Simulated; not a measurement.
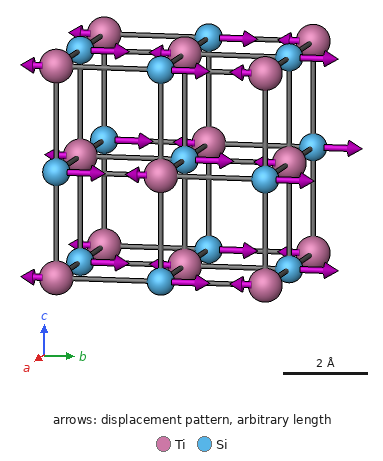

One vibrational mode of a crystal of TiSi (a generated structure) at a fixed volume at the zone centre. The purple arrows are the displacements of the atoms (eigenvector over the root of the mass), of arbitrary overall length and sign. A ball-and-stick model of the conventional cell (4 times the calculation's cell), seen slightly off an axis. Lengths and directions refer to the drawn axes.

Level of theory: DFT PBEsol, scalar-relativistic, plane waves, PAW. Set-up: plane-wave cutoff 420 eV; k-point mesh 14 × 14 × 14; occupations fermi dirac; smearing width 0.15 eV; no spin polarisation.

The frequencies depend somewhat on the k-mesh and the smearing.

What mode is this, and where does it lie in the spectrum?

This is the T₁u mode (triply degenerate; one member of the set is drawn) at 379 cm⁻¹, the only optical level, infrared-active by symmetry. The Si sublattice moves against the Ti sublattice, along b; it stretches short Si–Ti bonds (2.56 Å); the kinetic energy is shared as Si 63 %, Ti 37 %. In this calculation the crystal has no gap, so free carriers would screen its infrared response.

Run time: the PBEsol phonon run behind this took 50 s of wall time on one thread of Arm Neoverse N1. Command: `dft run input.yaml --threads 1 --pin off --max-ram 1228MiB --backend cpu --events-out ev --progress --plain --runs-dir out`. The host was shared, and the program was a development build.
